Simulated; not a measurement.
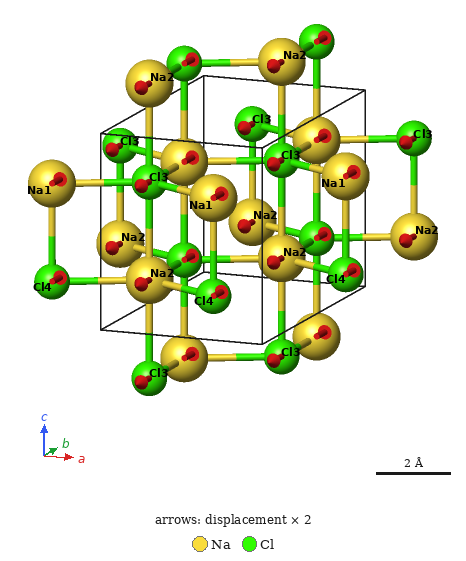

A relaxation of crystalline NaCl (a generated structure, set up in P2_1/m). The starting structure is drawn; red arrows show the displacements (the part carried along by the change of the cell is left out), magnified 2 times.

Style: ball-and-stick. Shown: the conventional cell (2 times the calculation's cell), slightly off an axis. Lengths and directions refer to the drawn axes.

Theory: DFT PBE+D3(BJ), scalar-relativistic, plane waves, PAW. (plane-wave cutoff 420 eV; k-point mesh 6 × 4 × 6; occupations gaussian; smearing width 0.02 eV; no spin polarisation; cell relaxed at fixed volume; force threshold 0.01 eV/Å; at most 30 steps)

Q: What did the optimiser do to the structure, and how much energy did it gain?

A: Over 13 accepted moves (16 points after the start) the energy falls by 0.208 eV per cell of the calculation. The largest force component goes from 0.009 to 0.00017 eV/Å. Pressure: 1.53 GPa at the start and −2.76 GPa at the end. The line search rejected the trial step at point 9 of the run, counted from 0. At 2 points the geometry stayed and the basis and grid were re-selected for the new cell (energy shift of 19.5 meV per cell of the calculation at most each time). The largest moves relative to the cell, 0.46 Å, are those of Na1 and Na2. Na2 goes along −b. By element the largest moves are Na 0.46 Å, Cl 0.45 Å. The drawn cell changes at constant volume: a 4.732 → 5.830 Å (+23.2 %), b 7.694 → 5.840 Å (−24.1 %), c 5.463 → 5.842 Å (+6.9 %), γ 90.9° → 90.0°. Among the contacts that change: Na1–Cl3 5.040 → 2.920 Å, Na1–Cl3 (another image) 2.650 → 2.915 Å, Na1–Cl4 2.732 → 2.921 Å. New near contacts form: Na1–Cl3 (5.04 → 2.92 Å), Na2–Cl4 (5.04 → 2.92 Å). Bond angles that change, for instance: Cl3–Na1–Cl3 126.5° → 180.0°, Na1–Cl3–Na1 126.5° → 180.0°, Na1–Cl3–Na1 118.0° → 90.0°. The space group (tolerance 0.01 Å) goes from P2_1/m (No. 11) to I4/mmm (No. 139). Cost: 70 s on 1 thread of Intel(R) Xeon(R) Platinum 8488C (Sapphire Rapids), on a shared host, peak memory 0.47 GiB.
